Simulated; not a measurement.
Geometry relaxation, with input and output: GeSi (part 2 of 2)

The same run, continued: GeSi (Pmma, 8 atoms in the cell); DFT PBEsol, scalar-relativistic, plane waves, PAW, no spin polarisation; cutoff 420 eV, 6×6×6 k-mesh, fixed occupations. The structure was built on a prototype by a generator; it need not be a known phase.

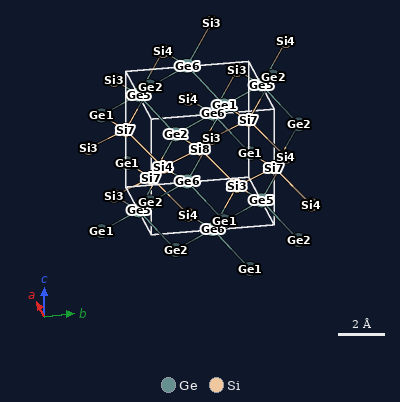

**Figure 1.** The geometry at step 2 of the log (ball-and-stick view of the cell of the calculation, seen at an oblique angle; neighbours outside the cell are drawn fainter; atoms are numbered from 1 in the order of the input).

### Output, continued
```
  k-point 1: bands = ["-17.1629", "-17.1236", "-17.1236", "-17.0776", "-17.0639", "-17.0397", "-17.0397", "-17.0324", "-17.0185", "-16.9731", "-16.9731", "-16.9685", "-16.9376", "-16.9376", "-16.9256", "-16.9192", "-16.9087", "-16.8798", "-16.8798", "-16.8447", "-4.9245", "-2.1528", "-1.3150", "-1.3150", "-0.5814", "-0.5814", "0.3442", "4.1007", "4.1007", "4.1365", "4.1365", "4.4917", "4.5015", "6.3553", "6.9252", "6.9818", "7.8086", "8.3832", "8.3832", "8.4917", "8.9100", "8.9100", "9.7187", "9.9937"]
  k-point 2: bands = ["-17.1627", "-17.1235", "-17.1235", "-17.0775", "-17.0640", "-17.0400", "-17.0400", "-17.0324", "-17.0183", "-16.9731", "-16.9731", "-16.9687", "-16.9374", "-16.9374", "-16.9257", "-16.9192", "-16.9084", "-16.8798", "-16.8798", "-16.8450", "-4.5872", "-3.1387", "-1.2527", "-1.2527", "-0.5134", "-0.5134", "1.7574", "3.6335", "3.6335", "3.6892", "3.6892", "4.8120", "4.8420", "4.8798", "6.1251", "6.1978", "7.9130", "8.8764", "9.5070", "9.8853", "9.8853", "10.2545", "10.2545", "10.9173"]
  k-point 51: bands = ["-17.1624", "-17.1259", "-17.1259", "-17.0688", "-17.0636", "-17.0362", "-17.0362", "-17.0351", "-17.0216", "-16.9766", "-16.9766", "-16.9732", "-16.9349", "-16.9349", "-16.9208", "-16.9158", "-16.9072", "-16.8844", "-16.8844", "-16.8449", "-3.1739", "-2.8229", "-2.8229", "-2.3963", "-0.2703", "0.1209", "0.1209", "0.4052", "5.7598", "6.0404", "6.0643", "6.0643", "6.0849", "6.0849", "6.1178", "6.4245", "7.7310", "8.1799", "8.1799", "8.6409", "10.4828", "10.7292", "10.8432", "10.8432"]
--- Relaxed structure (2 steps of the walk, 2 accepted, 1 SCFs on fresh bases) ---
  F+E_penalty+E_count = -19499.86292200 eV   max|allowed force component| = 7.903e-4 eV/Å   (the final SCF, on the basis selected at the relaxed cell)
  cell:  # Å, volume = 170.3433 Å³
    - [5.543978494799949, -0.0041709854579218665, 0.0]
    - [0.0041709854579218665, -5.543978494799949, 0.0]
    - [0.0, 0.0, -5.542200289150954]
  atoms:
    - { symbol: Ge, position: [0.7500000000000001, 0.7500000000000001, 0.7441706633723018] }
    - { symbol: Ge, position: [0.25, 0.25, 0.7441706633723018] }
    - { symbol: Si, position: [0.25, 0.7499999999999999, 0.25523255608028167] }
    - { symbol: Si, position: [0.7499999999999999, 0.25, 0.25523255608028167] }
    - { symbol: Ge, position: [0.5000000000000001, -5.421010862427522e-20, 0.005829336627698328] }
    - { symbol: Ge, position: [-5.421010862427522e-20, 0.5000000000000001, 0.005829336627698328] }
    - { symbol: Si, position: [-2.0572437570984165e-35, 2.1589456614617586e-35, 0.49476744391971844] }
    - { symbol: Si, position: [0.5, 0.5, 0.49476744391971844] }
```

### Trajectory as extended XYZ (Å, eV, eV/Å), 3 frames, from step=1 to step=3
```
8
Lattice="5.5442 -0.0038 0.0000 0.0038 -5.5442 0.0000 0.0000 0.0000 -5.5420" Properties=species:S:1:pos:R:3:forces:R:3 step=1 energy=-19499.86292 pressure_GPa=-0.00
Ge    4.1610   -4.1610   -4.1243    0.0000   0.0000   0.0001
Ge    1.3870   -1.3870   -4.1243    0.0000   0.0000   0.0001
Si    1.3889   -4.1591   -1.4145    0.0000   0.0000  -0.0016
Si    4.1591   -1.3889   -1.4145    0.0000   0.0000  -0.0016
Ge    2.7721   -0.0019   -0.0322    0.0000   0.0000  -0.0001
Ge    0.0019   -2.7721   -0.0322    0.0000   0.0000  -0.0001
Si    0.0000    0.0000   -2.7420    0.0000   0.0000   0.0016
Si    2.7740   -2.7740   -2.7420    0.0000   0.0000   0.0016
8
Lattice="5.5440 -0.0042 0.0000 0.0042 -5.5440 0.0000 0.0000 0.0000 -5.5422" Properties=species:S:1:pos:R:3:forces:R:3 step=2 energy=-19499.86292 pressure_GPa=-0.00
Ge    4.1611   -4.1611   -4.1243    0.0000   0.0000  -0.0006
Ge    1.3870   -1.3870   -4.1243    0.0000   0.0000  -0.0006
Si    1.3891   -4.1590   -1.4145    0.0000   0.0000  -0.0008
Si    4.1590   -1.3891   -1.4145    0.0000   0.0000  -0.0008
Ge    2.7720   -0.0021   -0.0323    0.0000   0.0000   0.0006
Ge    0.0021   -2.7720   -0.0323    0.0000   0.0000   0.0006
Si    0.0000    0.0000   -2.7421    0.0000   0.0000   0.0008
Si    2.7741   -2.7741   -2.7421    0.0000   0.0000   0.0008
8
Lattice="5.5440 -0.0042 0.0000 0.0042 -5.5440 0.0000 0.0000 0.0000 -5.5422" Properties=species:S:1:pos:R:3:forces:R:3 step=3 energy=-19499.86292 pressure_GPa=-0.00
Ge    4.1611   -4.1611   -4.1243    0.0000   0.0000  -0.0006
Ge    1.3870   -1.3870   -4.1243    0.0000   0.0000  -0.0006
Si    1.3891   -4.1590   -1.4145    0.0000   0.0000  -0.0008
Si    4.1590   -1.3891   -1.4145    0.0000   0.0000  -0.0008
Ge    2.7720   -0.0021   -0.0323    0.0000   0.0000   0.0006
Ge    0.0021   -2.7720   -0.0323    0.0000   0.0000   0.0006
Si    0.0000    0.0000   -2.7421    0.0000   0.0000   0.0008
Si    2.7741   -2.7741   -2.7421    0.0000   0.0000   0.0008
```

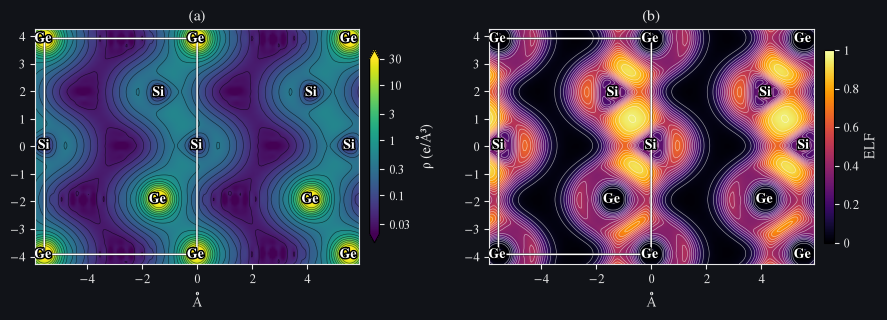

**Figure 2.** (a) valence pseudo-density; (b) electron localisation function on the (101̄) plane of the calculation cell. The section cuts through Ge and Si sites. Si–Si (2.37 Å): ρ at the midpoint is about 0.56 e/Å³, a local maximum along the line; the ELF peaks at about 0.95 between the atoms, as expected for localised, shared-pair bonding. Si–Ge (2.40 Å): ρ at the midpoint is about 0.54 e/Å³; the ELF peaks at about 0.90 between the atoms, which marks a shared electron pair. Ge–Ge (2.44 Å): ρ at the midpoint is about 0.51 e/Å³; the ELF peaks at about 0.75 between the atoms (localised, shared-pair bonding). The density dies away to nearly zero in the voids. Core electrons are frozen (PAW), so the fields are smoothed inside the atomic spheres.

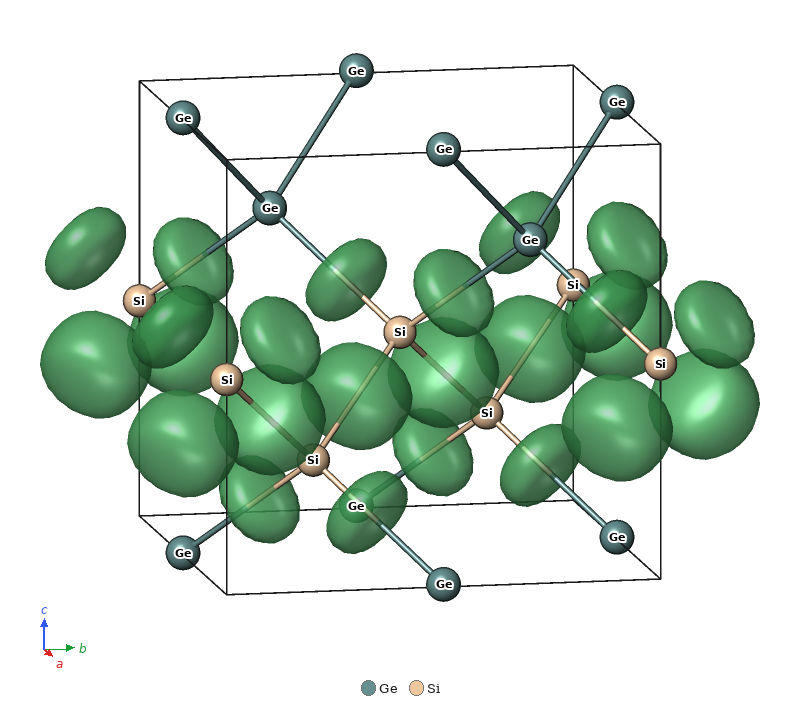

**Figure 3.** Isosurface of the electron localisation function at 0.8 (green), seen slightly off an axis. Core shells and regions of very low density are left out. Sticks mark near contacts. The outline is the calculation cell. Along the contacts the grid gives the following. Si–Si (2.37 Å): the ELF peaks at about 0.95 between the atoms (localised, shared-pair bonding). Si–Ge (2.40 Å): the ELF peaks at about 0.90 between the atoms (localised, shared-pair bonding).

The run was set up as follows.

### The input
```yaml
crystal:
  lattice:
    - [5.5441817017, -0.0037703443, 0.0]
    - [0.0037703443, -5.5441817017, 0.0]
    - [0.0, 0.0, -5.5419782811]
  atoms:
    - { symbol: Ge, position: [0.75, 0.75, 0.744188878] }
    - { symbol: Ge, position: [0.25, 0.25, 0.744188878] }
    - { symbol: Si, position: [0.25, 0.75, 0.2552330129] }
    - { symbol: Si, position: [0.75, 0.25, 0.2552330129] }
    - { symbol: Ge, position: [0.5, 0.0, 0.005811122] }
    - { symbol: Ge, position: [0.0, 0.5, 0.005811122] }
    - { symbol: Si, position: [0.0, 0.0, 0.4947669871] }
    - { symbol: Si, position: [0.5, 0.5, 0.4947669871] }
basis:
  ecutwfc: 420
kpoints:
  mp_grid: { grid: [6, 6, 6] }
hamiltonian:
  xc: pbesol
scf:
  occupations: { method: fixed }
output:
  forces: true
  stress: true
  eigenvalues: true
  write_density: true
  write_potential: true
  elf: true
  volumetric_format: npy
relax:
  adjacent_minimum: "off"
  f_tol: 0.0015
  max_steps: 50
  cell: { stress_tol: 0.02 }
```

Run as:
```bash
dft run input.yaml --threads 2 --pin off --max-ram 5120MiB --backend cpu --events-out ev --progress --plain --runs-dir out
```

### Key numbers

```tsv
quantity	value
outcome	converged
space group (tolerance 0.01 Å)	Pmma (51)
electrons treated	72
free energy	−19499.8629 eV
Fermi energy	7.441 eV
gap on the k-point mesh	0.28 eV
pressure	0.00 GPa
final volume	170.34 Å³
largest force (length of the vector) at the end	0.001 eV/Å
final cell	a = 5.544 Å, b = 5.544 Å, c = 5.542 Å, α = 90.00°, β = 90.00°, γ = 89.91°
hardware	2 threads of Intel Xeon @ 2.70GHz, 189 GiB of memory available, shared host
wall time	48 s (CPU time 94 s)
peak memory	0.65 GiB
```
